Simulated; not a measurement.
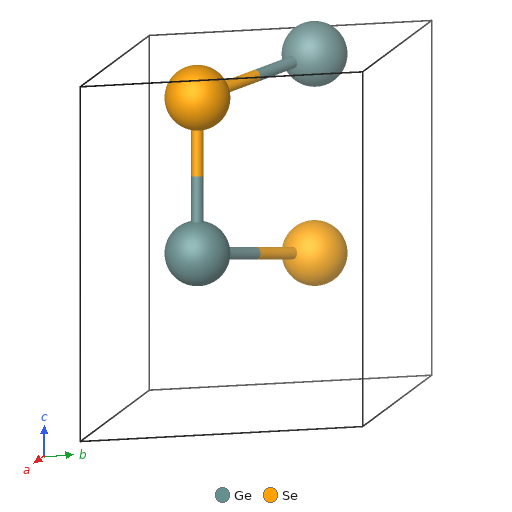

System: GeSe, space group P6_3mc (No. 186) (cell built by us, not taken from a database). The picture shows the cell.

Input file:
```
crystal:
  lattice:
    - [4.7590862551, 0.0, 0.0]
    - [-2.3795431275, 4.1214895957, 0.0]
    - [0.0, 0.0, 5.8306759998]
  atoms:
    - { symbol: Ge, position: [0.3333333333, 0.6666666667, -0.031796677] }
    - { symbol: Ge, position: [0.6666666667, 0.3333333333, 0.468203323] }
    - { symbol: Se, position: [0.3333333333, 0.6666666667, 0.406796677] }
    - { symbol: Se, position: [0.6666666667, 0.3333333333, 0.906796677] }
kpoints:
  mp_grid: { grid: [6, 6, 4] }
hamiltonian:
  xc: pbe
scf:
  occupations: { method: fixed }
dielectric: {}
```

Launched with:
```bash
dft run input.yaml --threads 2 --pin off --max-ram 2211MiB --backend cpu --events-out ev --progress --plain --runs-dir out
```

Method: Born effective charges by linear response at the zone centre, in units of the proton charge, Cartesian axes of the given cell; DFT, PBE, plane waves, PAW. Level: PBE, no spin polarisation.

```tsv
setting	value
periodic directions	3
potentials	PAW
wave cutoff	420 eV
k mesh	6×6×4
```

Predict the mean Born effective charge of each atom. The cases: Ge 1; Ge 2; Se 1; Se 2.

All are equal in size, 2.74 e, and the charges add up to 0.00 e. Ge 1, Ge 2, Se 1 and Se 2 are equally anisotropic; for Ge 1: its diagonal components run from 2.30 to 3.62 e.

```
atom  mean Born effective charge (e)  Born charge xx (e)  Born charge zz (e)
Ge 1                           2.738               2.297                3.62
Ge 2                           2.738               2.297                3.62
Se 1                          -2.738              -2.297               -3.62
Se 2                          -2.738              -2.297               -3.62
```

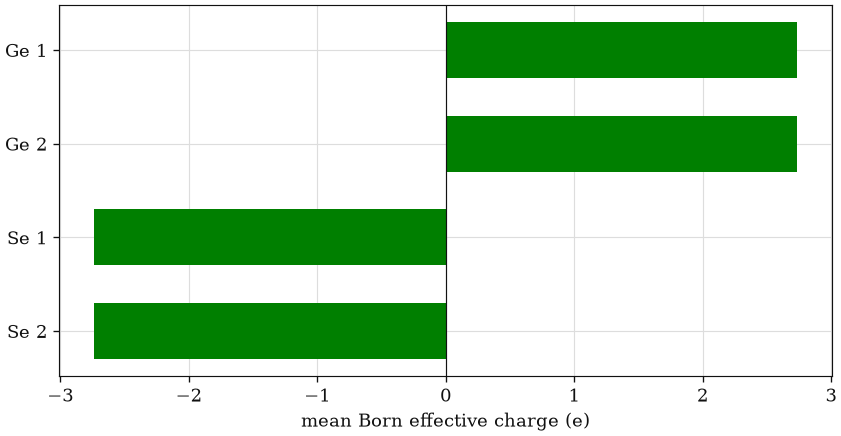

Timing: the run behind this (4 atoms in its input) took 2.6 min (wall time) on 2 threads of Arm Neoverse V1, with a peak memory of 1.3 GiB. The host was shared, so the time is rough. The program was a development build.
